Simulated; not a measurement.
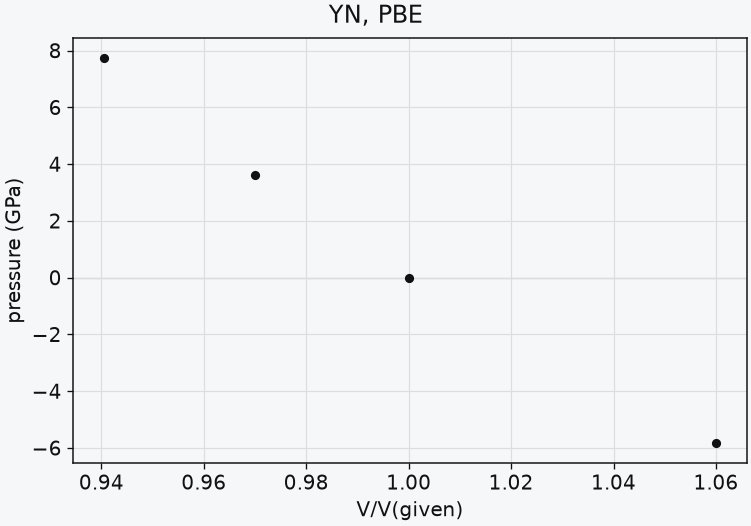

The figure shows the pressure against V/V(given) for YN, space group F-43m (No. 216) (cell built by us, not taken from a database).

Cell as given: a = 3.733 Å, b = 3.733 Å, c = 3.733 Å, α = 60.00°, β = 60.00°, γ = 60.00°; 2 atoms.

Calculation: periodic Kohn-Sham DFT of a crystal at fixed atoms, scaled to the stated factor times the given cell; pressure positive in compression. Level: PBE.

method frozen-core PAW; relativity scalar; k mesh 12×12×12; occupations Fermi–Dirac; smearing width 0.08 eV; wave cutoff 420 eV; PAW set soft_2.

V(given) is 18.39 Å³/atom.

The point at V/V(given) 1.030 is left out of the plot. What does the calculation give there?

```json
{"V/V(given)": "1.030", "pressure (GPa)": "-3.1"}
```

Timing: 5 timed runs behind this (inputs of 2 atoms) took 3.4 to 18 s of wall time each (median 3.8 s), on one thread (processor not recorded). The program was a development build.
